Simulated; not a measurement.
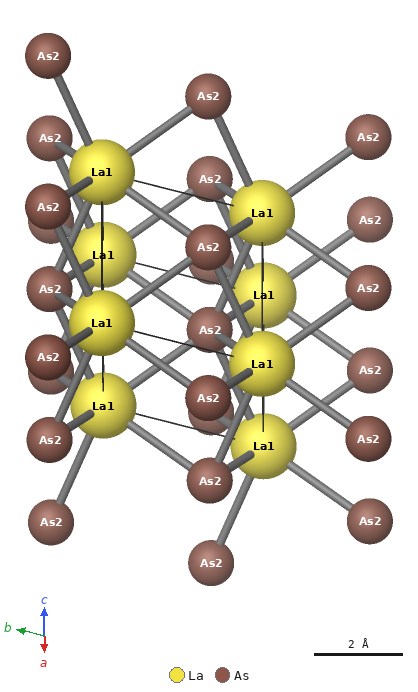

This is solid LaAs (built on the WC type). Style: ball-and-stick. Shown: the cell of the calculation, from a free direction.

Computed with an electronic-structure code, DFT r2SCAN, scalar-relativistic, plane waves, PAW. (plane-wave cutoff 500 eV; k-point mesh 10 × 10 × 10; occupations gaussian; smearing width 0.05 eV; no spin polarisation)

The variant: The volume is changed by −4.0 %. The cell's shape and the atoms are relaxed at that volume.

Input
```yaml
crystal:
  lattice:
    - [4.1701556083, 0.0, 0.0]
    - [-2.0850778042, 3.6114606945, 0.0]
    - [0.0, 0.0, 3.8299495639]
  atoms:
    - { symbol: La, position: [0.0, 0.0, 0.0] }
    - { symbol: As, position: [0.6666666667, 0.3333333333, 0.5] }
basis:
  ecutwfc: 500
  ecutrho_ratio: 4
kpoints:
  mp_grid: { grid: [10, 10, 10] }
hamiltonian:
  xc: r2scan
scf:
  occupations: { method: gaussian, width: 0.05 }
output:
  forces: true
  stress: true
  eigenvalues: true
relax:
  f_tol: 0.01
  max_steps: 40
  cell: { stress_tol: 0.1, fix: [volume] }
```

Command:
```bash
dft run input.yaml --threads 2 --pin off --max-ram 2662MiB --backend cpu --events-out ev --progress --plain --runs-dir out
```

Q: What is the effect?

A: It costs 10.7 meV per atom. Pressure: 0.1 GPa before, 2.9 GPa after. The gap on the k-mesh: 0.07 eV before, 0.12 eV after. The volume changes by −4.0 %, with a = b 4.230 → 4.166 Å (−1.5 %), c 3.877 → 3.837 Å (−1.0 %). No atom moves by more than 0.005 Å relative to the cell. Near-neighbour distances before and after: As–La 3.118 → 3.077 Å. The space group stays P-6m2 (No. 187).

The changed structure in the same view:

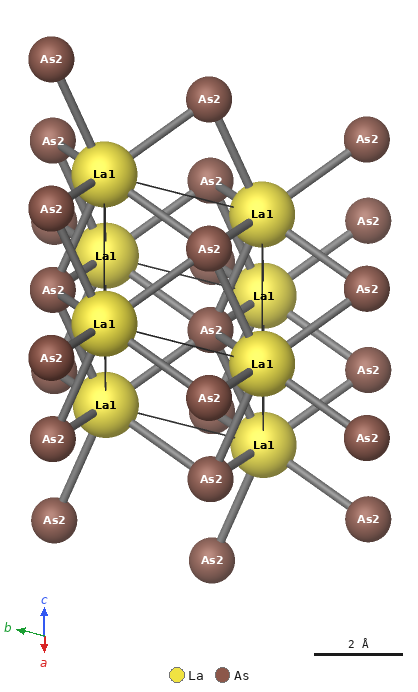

Run times: of two timed runs behind this (r2SCAN fixed-volume relaxation; inputs of 2 atoms), the shorter took 21 s of wall time and the longer 36 s, on 2 threads of Arm Neoverse V2. The hosts were shared, so the times are rough. The program was a development build.
